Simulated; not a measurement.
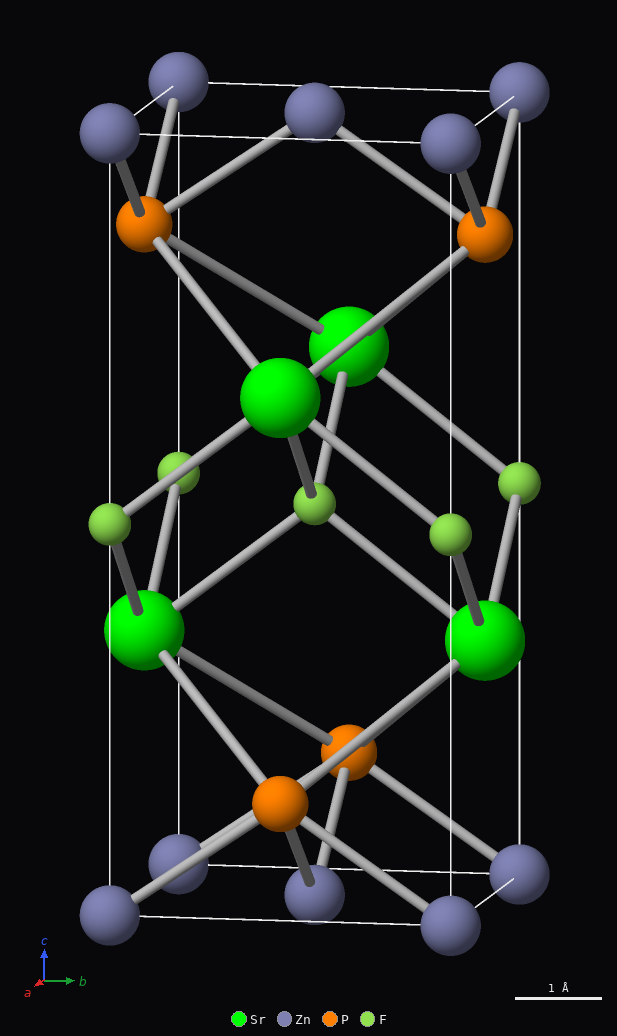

Structure drawing (ball-and-stick), viewed slightly off an axis. The conventional unit cell is drawn as a box. Cell: a = 4.09 Å, b = 4.09 Å, c = 9.30 Å, α = 90.00°, β = 90.00°, γ = 90.00°.

Shown is a generated cell, made by putting these elements into a known structure type (the compound may or may not exist in this form), as it stood before any relaxation. It was the input of a calculation with the program.

### Describe the crystal.

Formula: SrZnPF. The lattice is primitive tetragonal and the space group P4/nmm (No. 129). The cell has 8 atoms, namely 2 Sr, 2 Zn, 2 P, 2 F. Around each Sr lie four P and four F (about 3.4 Å to P, 2.6 Å to F). Around each Zn lie four P in a tetrahedral arrangement at about 2.5 Å. P is coordinated by four Sr and four Zn (about 3.4 Å to Sr, 2.5 Å to Zn). The F atoms are each bonded to four Sr in a tetrahedral arrangement at about 2.6 Å. With all bonds counted the structure is a three-dimensional framework. Leaving out the bonds to Sr, what remains is ZnP layers parallel to (001).

Electronic-structure method: DFT, PAW plane waves, r2SCAN. Parameters: E_cut = 500 eV, a 6×6×3 k-point mesh, Fermi-Dirac smearing of 0.024 eV, no spin polarisation.

### What is the electronic character?

A semiconductor at this level, with a gap of 0.95 eV on the k-mesh.

### What are the atomic charges by Bader's partition?

Sr +1.64 e; Zn +0.61 e; P -1.38 e; F -0.87 e.

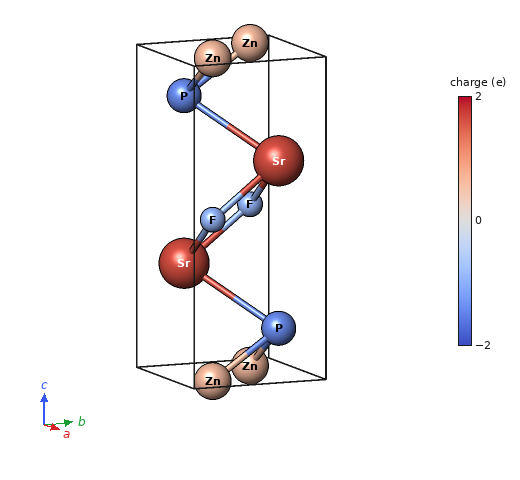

The atoms coloured by those charges. The run's cell of 8 atoms is drawn, so axes and origin can differ from the first picture.

### Is this the optimised geometry for these settings?

No. The largest force is 0.92 eV/Å, on Sr. The pressure is -3.8 GPa, so the cell would contract.

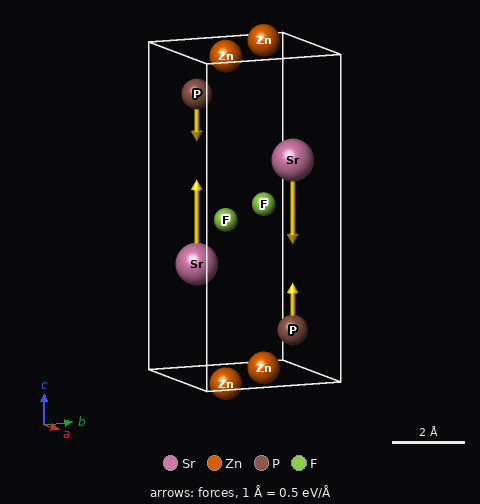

The forces as arrows. The run's cell of 8 atoms is drawn, so axes and origin can differ from the first picture.

Time and hardware: the run behind this (8 atoms in its input) took 64 s of wall time on one thread (processor not recorded). The program was a development build.
